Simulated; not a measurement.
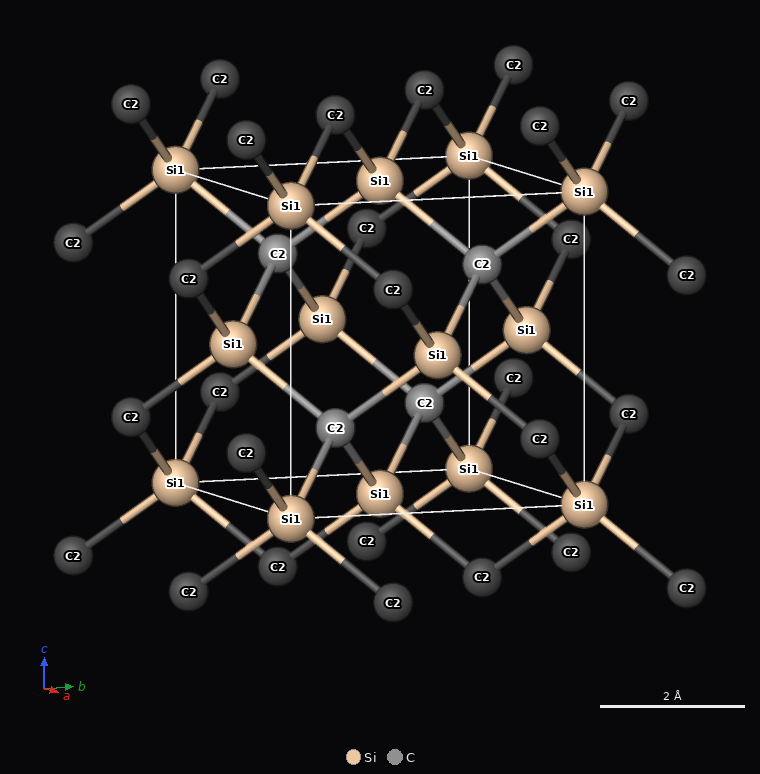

Figure 1. The structure (ball-and-stick view of the cell 4 times as large as that of the calculation, set on its symmetry axes, seen slightly off an axis; neighbours outside the cell are drawn fainter; atoms are numbered from 1 in the order of the input).

# Two runs on SiC

System: SiC (F-43m, 2 atoms in the cell).
Method of run A: DFT, PBE, plane waves, PAW, no spin polarisation.

The structure was built on a prototype by a generator. The geometry comes from this level: r2SCAN (a point of a series of strains). Text and figures count atoms from 1; the logs count them from 0 in places.

**Input file, run A**
```yaml
crystal:
  lattice:
    - [0.0, 2.2046245912, 2.2046245912]
    - [2.2046245912, 0.0, 2.2046245912]
    - [2.2046245912, 2.2046245912, 0.0]
  atoms:
    - { symbol: Si, position: [0.0, 0.0, 0.0] }
    - { symbol: C, position: [0.25, 0.25, 0.25] }
kpoints:
  mp_grid: { grid: [10, 10, 10] }
  band_path:
    path:
      - [0.0, 0.0, 0.0]
      - [-0.5, -0.5, 0.0]
      - [-0.375, -0.375, 0.25]
      - [-0.375, 0.0, 0.375]
      - [0.0, 0.0, 0.5]
      - [-0.5, -0.25, 0.25]
    npoints: 1
hamiltonian:
  xc: pbe
scf:
  occupations: { method: fermi_dirac, width: 0.02 }
  n_extra_bands: 4
output:
  forces: true
  stress: true
  eigenvalues: true
```

Command:
```bash
dft run input.yaml --threads 4 --pin off --max-ram 3686MiB --backend cpu --events-out ev --progress --plain --runs-dir out
```

Hardware: 4 threads of an Arm (aarch64) CPU, shared host.

**Output, shortened to warnings, some set-up lines, iterations and results (run A)**
```
Basis set: ecut = 420 eV, 411 PW (Γ), exchange–correlation on 48×48×48 points (8 copies of the dense FFT grid, shifted against one another)
Symmetry: 24 space group operations
k-points: 47 of 1000 (time reversal used)
Initial density: superposition of atomic densities (neutral atoms: chi_scale 0, normalization atom), corrected by the library's trained network
[...]
SCF iter   1: F=—  HF=-887.154674 eV  |F-HF|=—  |Δ(HF+E_count)|=         —  Δρ=2.59e-3  dr2=1.60e-3  ethr=1.77e-3  ⟨swp⟩=6.1  Hψ=3175  notcnv=0
SCF iter   2: F=—  HF=-887.154511 eV  |F-HF|=—  |Δ(HF+E_count)|=   1.63e-4  Δρ=9.81e-4  dr2=1.50e-4  ethr=2.00e-5  ⟨swp⟩=2.7  Hψ=1072  notcnv=0
SCF iter   3: F=—  HF=-887.154501 eV  |F-HF|=—  |Δ(HF+E_count)|=   9.92e-6  Δρ=3.76e-4  dr2=8.63e-6  ethr=1.87e-6  ⟨swp⟩=2.6  Hψ=549  notcnv=0
SCF iter   4: F=—  HF=-887.154528 eV  |F-HF|=—  |Δ(HF+E_count)|=   2.68e-5  Δρ=4.45e-5  dr2=4.16e-7  ethr=1.08e-7  ⟨swp⟩=2.2  Hψ=543  notcnv=0
SCF iter   5: F=-887.154528 eV  HF=-887.154528 eV  |F-HF|=1.77e-9  |Δ(HF+E_count)|=   1.36e-7  Δρ=3.19e-6  dr2=1.21e-9  ethr=5.20e-9  ⟨swp⟩=2.2  Hψ=534  notcnv=0
SCF iter   6: F=-887.154528 eV  HF=-887.154528 eV  |F-HF|=2.18e-11  |Δ(HF+E_count)|=   2.17e-9  Δρ=5.27e-7  dr2=4.80e-11  ethr=1.52e-11  ⟨swp⟩=1.6  Hψ=1133  notcnv=0
SCF 1 converged in 6 iterations: F = -887.154528 eV  dr2 = 4.80e-11
NSCF: frozen V_eff on 6 k-points
SCF converged after 6 iterations
Free energy (F): -887.154528 eV
Harris-Foulkes:  -887.154528 eV  (|F-HF|=2.18e-11)
Internal energy: -887.154528 eV  (E = F + TS)
E sigma→0 (E₀):  -887.154528 eV
Fermi energy:    9.739669 eV
--- Per-component energies (eV) ---
  E_band       = 25.929279
  E_kinetic    = 133.849012
  E_local      = -106.549156  (includes V_loc(G=0)·N_el)
  E_nonlocal   = 51.424831
  E_hartree    = 32.404649
  E_xc         = -104.882147
  E_vxc        = -108.560629  (∫ρ·V_xc dr)
  E_paw        = -611.928022  (= ΣΔE_a)
  E_vpaw       = -9.044036  (= ΣTr[D̂ρ^β])
  E_aug_tail   = 0.000012  (compensation charges beyond the density's cutoff)
  E_ewald      = -281.473707
  E_smearing   = -0.000000  (= −TS)
  E_closure    = 0.000000  (closes the sum)
  Σ components = -887.154528   (vs F -887.154528, Δ=0.00e0)
--- Forces (eV/Å), atoms counted from 1 ---
  atom   1  Si     0.00000000    -0.00000000    -0.00000000
  atom   2  C     -0.00000000     0.00000000     0.00000000
  max |Σ_I F_I| component: 1.11e-16 eV/Å
--- Stress (GPa, compression-positive) ---
       -4.119223      -0.000000      -0.000000
        0.000000      -4.119223       0.000000
       -0.000000       0.000000      -4.119223
  P = ⅓ Tr σ = -4.1192 GPa (-41.192 kbar)
```

For run B the input was changed thus:
```diff
-  xc: pbe
+  xc: r2scan
-  occupations: { method: fermi_dirac, width: 0.02 }
+  occupations: { method: fixed }
```

Predict how the results change.

The total energies belong to different methods, so their difference says nothing on which is more stable or more accurate. The gap on the mesh goes from 1.39 to 1.74 eV. The pressure goes from −4.12 to −7.67 GPa. The functional changes from PBE to r2SCAN. The number of SCF iterations is the same. The default cutoff goes from 420 to 500 eV with the change. The plane waves at Γ go from 411 to 537.

**Output, shortened to warnings, some set-up lines, iterations and results (run B)**
```
Basis set: ecut = 500 eV, 537 PW (Γ), exchange–correlation on 96×96×96 points (64 copies of the dense FFT grid, shifted against one another)
Symmetry: 24 space group operations
k-points: 47 of 1000 (time reversal used)
Initial density: superposition of atomic densities (neutral atoms: chi_scale 0, normalization atom), corrected by the library's trained network
[...]
SCF iter   1: F=—  HF=-891.274444 eV  |F-HF|=—  |Δ(HF+E_count)|=         —  Δρ=5.77e-3  dr2=4.44e-3  dr2_τ=1.74e-1  ethr=1.77e-3  ⟨swp⟩=5.0  Hψ=2677  notcnv=0  defer=81
SCF iter   2: F=—  HF=-891.315169 eV  |F-HF|=—  |Δ(HF+E_count)|=   4.07e-2  Δρ=3.86e-3  dr2=1.75e-3  dr2_τ=3.18e-5  ethr=5.54e-5  ⟨swp⟩=2.0  Hψ=1043  notcnv=0  defer=86
SCF iter   3: F=—  HF=-891.315117 eV  |F-HF|=—  |Δ(HF+E_count)|=   5.14e-5  Δρ=1.41e-3  dr2=4.21e-4  dr2_τ=6.59e-6  ethr=2.19e-5  ⟨swp⟩=2.0  Hψ=648  notcnv=0  defer=87
SCF iter   4: F=—  HF=-891.315111 eV  |F-HF|=—  |Δ(HF+E_count)|=   5.98e-6  Δρ=2.86e-4  dr2=1.15e-5  dr2_τ=2.85e-6  ethr=5.26e-6  ⟨swp⟩=2.3  Hψ=644  notcnv=0  defer=87
SCF iter   5: F=—  HF=-891.315110 eV  |F-HF|=—  |Δ(HF+E_count)|=   9.94e-7  Δρ=7.20e-5  dr2=5.72e-7  dr2_τ=2.86e-8  ethr=1.44e-7  ⟨swp⟩=2.5  Hψ=549  notcnv=0
SCF iter   6: F=-891.315110 eV  HF=-891.315110 eV  |F-HF|=7.12e-9  |Δ(HF+E_count)|=   1.78e-7  Δρ=2.13e-5  dr2=5.90e-8  dr2_τ=8.03e-10  ethr=1.25e-9  ⟨swp⟩=6.1  Hψ=2066  …
SCF 1 converged in 6 iterations: F = -891.315110 eV  dr2 = 5.90e-8
NSCF: frozen V_eff on 6 k-points
SCF converged after 6 iterations
Free energy (F): -891.315110 eV
Harris-Foulkes:  -891.315110 eV  (|F-HF|=7.12e-9)
Internal energy: -891.315110 eV  (E = F + TS)
E sigma→0 (E₀):  -891.315110 eV
Fermi energy:    8.927528 eV
--- Per-component energies (eV) ---
  E_band       = 22.723653
  E_kinetic    = 134.046533
  E_local      = -105.680660  (includes V_loc(G=0)·N_el)
  E_nonlocal   = 49.913347
  E_hartree    = 32.786413
  E_xc         = -100.680811
  E_vxc        = -117.708694  (∫ρ·V_xc dr)
  E_paw        = -620.125027  (= ΣΔE_a)
  E_vpaw       = -8.957938  (= ΣTr[D̂ρ^β])
  E_aug_tail   = 0.000008  (compensation charges beyond the density's cutoff)
  E_vtau       = 5.537287  (kinetic-family band-sum trace: ∫τ·v_τ [+ j·A + Jᵃ·Aᵃ] dr)
  E_ewald      = -281.473707
  E_core_change = -0.101207  (= ΣΔE_core)
  E_smearing   = -0.000000  (= −TS)
  E_closure    = 0.000000  (closes the sum)
  Σ components = -891.315110   (vs F -891.315110, Δ=0.00e0)
--- Forces (eV/Å), atoms counted from 1 ---
  atom   1  Si     0.00000000    -0.00000000    -0.00000000
  atom   2  C     -0.00000000     0.00000000     0.00000000
  max |Σ_I F_I| component: 1.48e-16 eV/Å
--- Stress (GPa, compression-positive) ---
       -7.671969      -0.000000      -0.000000
       -0.000000      -7.671969       0.000000
       -0.000000       0.000000      -7.671969
  P = ⅓ Tr σ = -7.6720 GPa (-76.720 kbar)
```

**The two runs side by side**

| quantity | run A | run B |
| --- | --- | --- |
| outcome | converged | converged |
| free energy per atom (eV) | −443.5773 | −445.6576 |
| gap on the mesh (eV) | 1.39 | 1.74 |
| pressure (GPa) | −4.12 | −7.67 |
| largest force (eV/Å) | 0.000 | 0.000 |
| SCF iterations | 6 | 6 |
| irreducible k-points | 47 | 47 |
| plane waves at Γ | 411 | 537 |
| wall time (shared host) | 0.92 s | 2.1 s |

For run B: The cell is under a tension of 7.7 GPa at this level, so it is not at its equilibrium volume.
